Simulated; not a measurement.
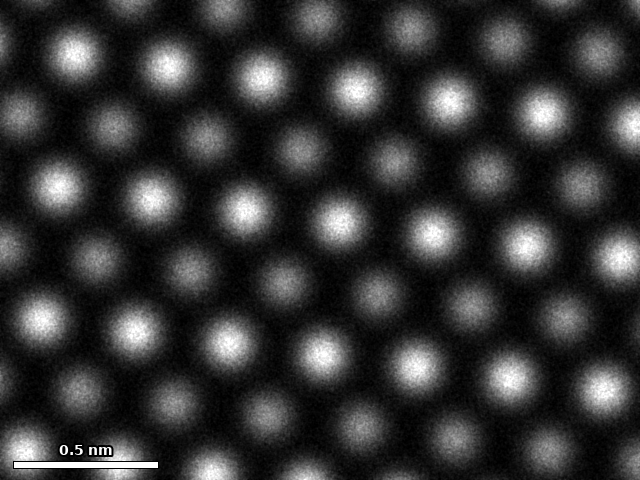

Z-contrast image of a crystal. The image is simulated as a sum over atoms of Z^1.6, blurred by a 1.30 Å probe (no channelling). The probe carries 15 % of its weight in a tail 2.5 times as wide. Shot noise was added.

Question: Give the net of the columns and its spacings.

Answer: The pattern repeats on a rectangular net of 3.3 × 4.6 Å.

Question: What is the plane group of the image?

Answer: p2mm: mirror lines in two perpendicular directions, with twofold points where they cross.

Question: How many columns does the smallest repeating cell hold, and how many levels of brightness?

Answer: 2 columns in the primitive cell of 15.3 Å², with 2 levels of brightness (about 100, 55 % of the brightest, counted from the darkest point).

The crystal is CaHg3 (Pm-3m, No. 221) seen along [110]. Model: the end point of a relaxation with DFT, PAW plane waves, r2scan; the starting structure was generated, so it need not be a known form of this composition.

Timing: the run behind this (4 atoms in its input) took 21 s of wall time on 2 threads of AMD EPYC 7R43 (Zen 3), with a peak memory of 0.68 GiB. The host was shared, so the time is rough. The program was a development build.
